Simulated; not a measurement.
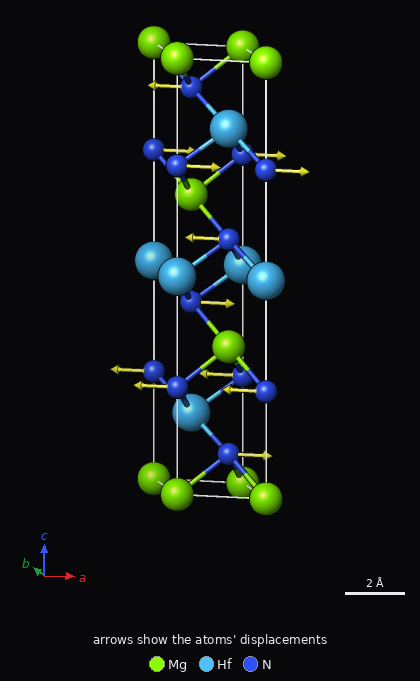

One vibrational mode of crystalline HfMgN$_{2}$ (a generated structure) at the zone centre. The yellow arrows give the relative displacements of the atoms. Style: ball-and-stick. Shown: the conventional cell (3 times the calculation's cell), slightly off an axis. Lengths and directions refer to the drawn axes. Only the shorter bonds are drawn.

Method: DFT LDA, scalar-relativistic, plane waves, PAW. Set-up: plane-wave cutoff 420 eV; k-point mesh 12 × 12 × 12; occupations fixed; no spin polarisation.

Frequencies are those without the non-analytic (LO–TO) term.

> Describe the mode and give its frequency.

This is the E_g mode (doubly degenerate; one member of the set is drawn) at 501 cm⁻¹, optical level 5 of 6, counted from below, Raman-active by symmetry. The Mg and Hf atoms stay at rest; atoms of one kind move against one another, with no net shift of their sublattice.

Cost: the LDA phonon run behind this took 12 min (wall time) on one thread (processor not recorded). The program was a development build.
